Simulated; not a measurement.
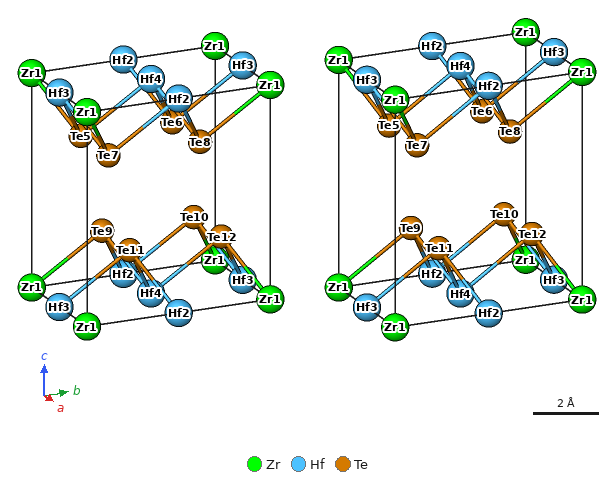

Two geometries of crystalline Hf3ZrTe8 (a generated structure, set up in P-3m1) (coarse preliminary run), drawn at one scale. One is the start of a relaxation, the other its converged end. A ball-and-stick model of the cell of the calculation, seen slightly off an axis.

Computed with an electronic-structure code, DFT PBE, scalar-relativistic, plane waves, PAW. (plane-wave cutoff 420 eV; k-point mesh 3 × 3 × 4; occupations gaussian; smearing width 0.1 eV; no spin polarisation; cell and atoms relaxed; force threshold 0.04 eV/Å; at most 70 steps)

Which one is relaxed?

The right one is the relaxed one. Over 3 accepted moves (5 points after the start) the energy falls by 51.7 meV per atom. The largest force component goes from 1.1 to 0.018 eV/Å. Pressure: 6.18 GPa at the start and 0.06 GPa at the end. The line search rejected the trial step at point 1 of the run, counted from 0. At 1 point the geometry stayed and the basis and grid were re-selected for the new cell (energy shift of 0.5 meV per atom at most each time). The largest moves relative to the cell, 0.033 Å, are those of Te6 and Te11. Te6 goes along +c. Zr and Hf stay in place. The volume changes by +10.5 %, with a = b 7.763 → 7.922 Å (+2.0 %), c 6.751 → 7.166 Å (+6.1 %). Among the contacts that change: Zr1–Te10 2.819 → 2.916 Å, Hf2–Te10 2.819 → 2.899 Å. The space group stays P-3m1 (No. 164). The run took 4.8 min on 1 thread of Intel(R) Xeon(R) Processor @ 2.70GHz, on a shared host, peak memory 0.94 GiB.
